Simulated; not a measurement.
# GaCuSe2: what the fields show

```
Cu Ga Se
1.0
     3.98687    0.00000    0.00000
    -1.99344    3.45273    0.00000
     0.00000    0.00000   39.00409
Cu Ga Se
6 6 12
Direct
  0.66667 0.33333 0.32447
  0.33333 0.66667 0.65780
  0.00000 0.00000 0.99113
  0.00000 0.00000 0.25168
  0.66667 0.33333 0.58501
  0.33333 0.66667 0.91835
  0.33333 0.66667 0.17608
  0.00000 0.00000 0.50942
  0.66667 0.33333 0.84275
  0.66667 0.33333 0.08066
  0.33333 0.66667 0.41399
  0.00000 0.00000 0.74733
  0.00000 0.00000 0.31213
  0.66667 0.33333 0.64547
  0.33333 0.66667 0.97880
  0.33333 0.66667 0.23534
  0.00000 0.00000 0.56867
  0.66667 0.33333 0.90201
  0.66667 0.33333 0.14742
  0.33333 0.66667 0.48075
  0.00000 0.00000 0.81408
  0.00000 0.00000 0.05555
  0.66667 0.33333 0.38888
  0.33333 0.66667 0.72221
```

Space group R3m; started from the I-III-VI2 ordering on zincblende lattice prototype, which need not be the ambient phase; computed without spin polarisation.

Method: DFT, r2SCAN+rVV10, plane waves, PAW.

In a PAW calculation such maps are meaningful between the atoms, not at the nuclei.

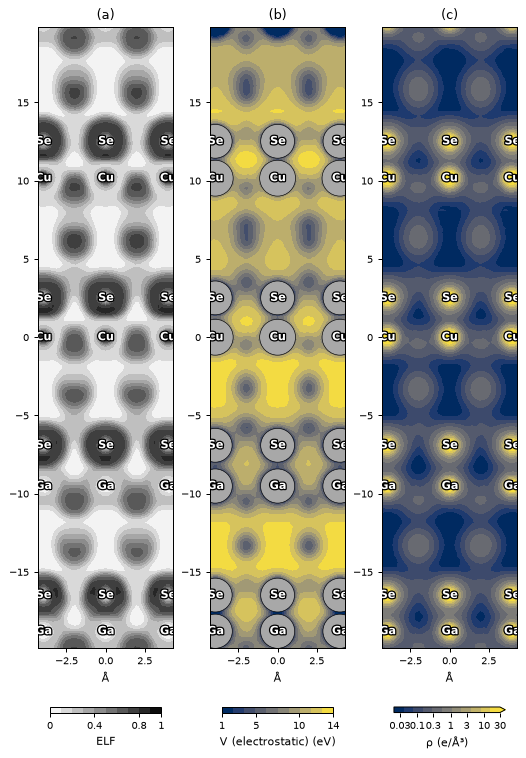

Figure 1. (a) electron localisation function; (b) electrostatic potential energy of an electron; (c) valence pseudo-density on the (100) plane of the conventional cell. Grey discs cover the atomic cores in the potential map.

**Read the bonding off the picture.**

Atoms in the plane: Cu, Ga and Se. Ga–Se (2.31 Å): the density is about 0.62 e/Å³ at the midpoint; the ELF is about 0.70 at the midpoint. Cu–Se (2.36 Å): the density is about 0.54 e/Å³ at the midpoint; the ELF is about 0.55 at the midpoint. Cu–Se (2.51 Å): ρ at the midpoint is about 0.39 e/Å³, with its minimum of 0.34 e/Å³ about 1.1 Å from Cu; the ELF is about 0.40 at the midpoint. Ga–Se (2.60 Å): the density is about 0.4 e/Å³ at the midpoint, with its minimum of 0.33 e/Å³ about 1.1 Å from Ga; the ELF is about 0.65 at the midpoint. Between the atoms the lowest density in this plane is 0.01 e/Å³. The features right at Cu lie inside the PAW spheres, where the map follows smoothed inner orbitals and isn't to be read closely. Outside the cores the potential energy rises away from the atoms and is highest about 2.3 Å from the nearest atoms; its zero is arbitrary.

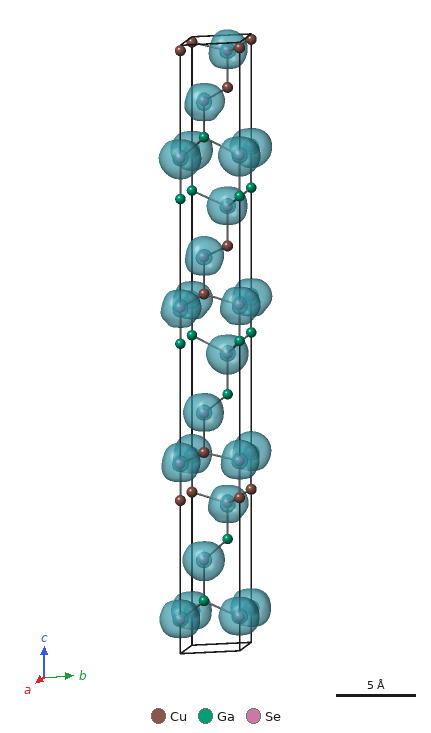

Figure 2. Isosurface of the ELF at 0.6 (cyan), seen slightly off an axis. Core shells and regions of very low density are left out. Sticks mark near contacts.

**What do the ELF domains correspond to?**

The ELF exceeds this value in nine regions on Se in which the atom's valence shell and bonds are merged and three regions wrapped around Se (the valence shell of each), counted in one cell of 24 atoms. Any copies at cell faces, edges or corners count once. Profiles from the grid: Cu–Se (2.35 Å): the ELF is about 0.50 at the midpoint.

Timing: the r2SCAN+rVV10 relaxation behind this (8 atoms in its input) needed 4.6 min on 4 threads of Arm Neoverse V1, with a peak memory of 1.4 GiB. The command was `dft run input.yaml --threads 4 --pin off --max-ram 4608MiB --backend cpu --events-out ev --progress --plain --runs-dir out`. The host was shared with other jobs. The program was a development build.
